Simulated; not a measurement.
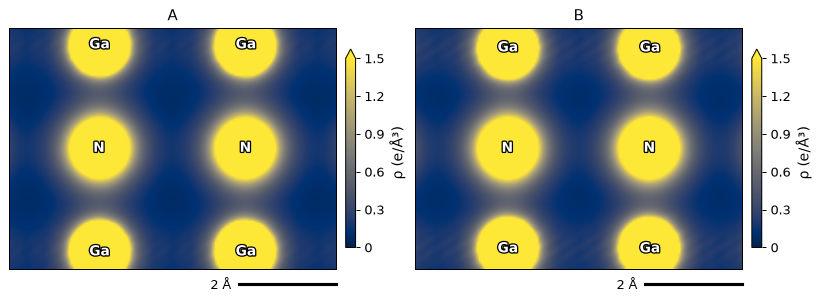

GaN. The valence pseudo-density of two cells that differ in size, on the (011̄) plane of each (indices in the axes of the calculation cell), at one length scale and on one colour scale; one has 8.8 and the other 9.7 Å³ an atom.

Space group Fm-3m; started from the rocksalt prototype, which need not be the ambient phase.

These are results of DFT, HSE06, plane waves, PAW, not measurements.

In a PAW calculation such maps are meaningful between the atoms, not at the nuclei.

The larger cell:

```yaml
crystal:
  lattice:
    - [0.00000, 2.12960, 2.12960]
    - [2.12960, 0.00000, 2.12960]
    - [2.12960, 2.12960, 0.00000]
  atoms:
    - { symbol: Ga, position: [0.00000, 0.00000, 0.00000] }
    - { symbol: N, position: [0.50000, 0.50000, 0.50000] }
```

The smaller cell: a = 2.922 Å, b = 2.922 Å, c = 2.922 Å, α = 60.00°, β = 60.00°, γ = 60.00°.

Question: Which is the denser cell? Describe the effect of the change.

Answer: Panel B is the smaller cell, by 9 % in volume. From the larger cell to the smaller, the shortest Ga–N contact goes from 2.13 to 2.07 Å, and the density at its midpoint from 0.5 to 0.57 e/Å³; the pressure goes from −8 to 16 GPa; the Kohn–Sham gap goes from 1.7 eV to 2.4 eV.

Time and hardware: of two timed runs behind this (HSE06 single point; inputs of 2 atoms), the shorter took 27 s of wall time and the longer 29 s, on one NVIDIA H100 GPU, with 2 threads of AMD EPYC 7R13 (Zen 3). The hosts were shared, so the times are rough. The program was a development build.
